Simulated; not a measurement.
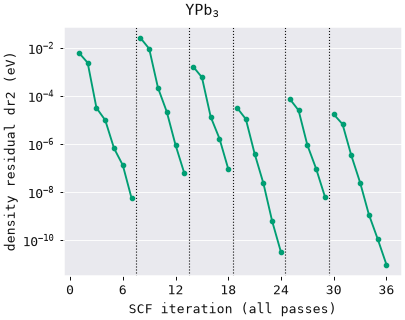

The plot shows the SCF iterations of a calculation: density residual dr2. Each stretch between dotted lines is the SCF of one geometry step of a relaxation. The starting density is a sum of atomic densities corrected by a trained network. Passes 4 and 6 re-solve the same geometry on a plane-wave basis chosen afresh for the new cell.

YPb₃ (4 atoms in the cell), run with an electronic-structure code.

```
crystal:
  lattice:
    - [4.964091, 0.0, 0.0]
    - [0.0, 4.964091, 0.0]
    - [0.0, 0.0, 4.964091]
  atoms:
    - { symbol: "Y", position: [0.0, 0.0, 0.0] }
    - { symbol: Pb, position: [0.0, 0.5, 0.5] }
    - { symbol: Pb, position: [0.5, 0.0, 0.5] }
    - { symbol: Pb, position: [0.5, 0.5, 0.0] }
  symmetry: { tolerance: 0.0003 }
kpoints:
  mp_grid: { grid: [4, 4, 4], shift: [0, 0, 0] }
magnetization:
  spin_polarized: false
scf:
  occupations: { method: fermi_dirac }
  max_iter: 100
hamiltonian:
  pseudopotentials: { kind: paw }
  xc: pbe
basis:
  ecutwfc: 420
  ecutrho_ratio: 1
output:
  forces: true
  stress: true
  eigenvalues: true
relax:
  max_steps: 40
  cell: {}
```

Launched with:
```bash
dft run input.yaml --threads 1 --pin off --max-ram 2560MiB --backend cpu --events-out ev --progress --plain --runs-dir out
```

Q: Did the calculation converge?

A: It converged, after 36 iterations in all. There are 6 passes, of 7, 6, 5, 6, 5 and 7 iterations. In pass 1, the residual falls at every step. The relaxation met its thresholds.

Q: Is anything amiss with this input?

A: The input holds an odd setting (a density cutoff under four times that of the waves). The SCF closed; whether the result suffers isn't judged here.

Timing: the run behind this (4 atoms in its input) needed 24 s of wall time on one thread of Intel Xeon Platinum 8259CL (Skylake/Cascade Lake). The host was shared with other jobs. The program was a development build.
